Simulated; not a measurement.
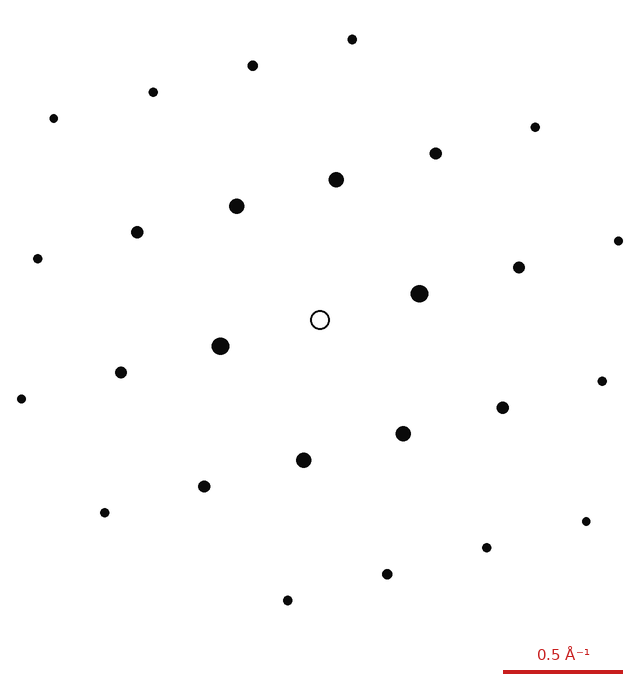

The pattern is a kinematic simulation for 200 kV electrons (no multiple scattering; isotropic B = 0.3 Å²).

It belongs to Ru, space group P6/mmm (No. 191), a = 2.660 Å, c = 2.454 Å (hexagonal axes). Structure: coordinates from a relaxation with DFT PBE, scalar-relativistic, plane waves, PAW; the starting structure was generated, so it need not be a known form of this composition.

| atom | site | symmetry | x | y | z |
| --- | --- | --- | --- | --- | --- |
| Ru | 1a | 6/mmm | 0.0000 | 0.0000 | 0.0000 |

Which low-index zone axis gives this pattern?

Answer. The spots form a centred rectangular net whose two shortest vectors correspond to d = 2.30 Å and 1.68 Å, 68.6° apart. They index as 0 1 0 and 1 0 -1, so the zone axis is ±[101] (or an equivalent direction of <101>).

Time and hardware: the PBE cell relaxation behind this took 20 s of wall time on one thread (processor not recorded). The program was a development build.
